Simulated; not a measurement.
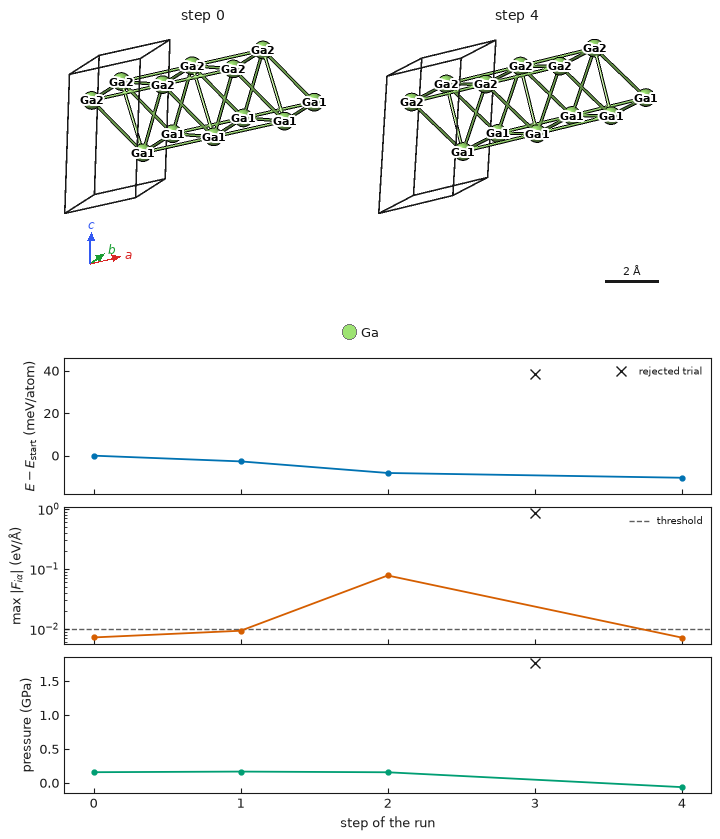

First and last geometry of a relaxation of crystalline Ga (a generated structure, set up in P-1), with the history of the run. Style: ball-and-stick. Shown: the cell of the calculation, repeated 3 × 2 × 1 with one cell outlined, slightly off an axis.

Method: DFT PBE, scalar-relativistic, plane waves, PAW. Set-up: plane-wave cutoff 420 eV; k-point mesh 22 × 20 × 12; occupations gaussian; smearing width 0.1 eV; no spin polarisation; cell and atoms relaxed; force threshold 0.01 eV/Å; at most 80 steps.

What do the curves and the structures tell?

Answer. The run was cut off at its time limit before it had confirmed the relaxation, so the last structure need not be the relaxed one. The largest moves relative to the cell, 0.070 Å, are those of Ga1 and Ga2. Ga1 goes roughly along [−1 1 0]. Cell: a 2.764 → 2.901 Å (+5.0 %), b 2.885 → 2.946 Å (+2.1 %), c 5.399 → 5.356 Å (−0.8 %), α 85.1° → 85.9°, β 75.2° → 73.3°, γ 67.0° → 60.9°. Volume −0.3 %. Some distances before and after: Ga1–Ga2 3.188 → 2.913 Å, Ga1–Ga1 3.119 → 2.965 Å, Ga1–Ga1 (another image) 2.764 → 2.901 Å, Ga1–Ga2 (another image) 2.958 → 3.023 Å. The space group stays P-1 (No. 2). Over 3 accepted moves (4 points after the start) the energy falls by 10.4 meV per atom. Largest force component: 0.0073 eV/Å at the start, 0.0072 eV/Å at the end. The pressure goes from 0.16 to −0.06 GPa. The line search rejected the trial step at point 3 of the run, counted from 0. Cost: 8.4 min on 1 thread of Arm Neoverse V2, with other jobs on the host, peak memory 1.7 GiB.
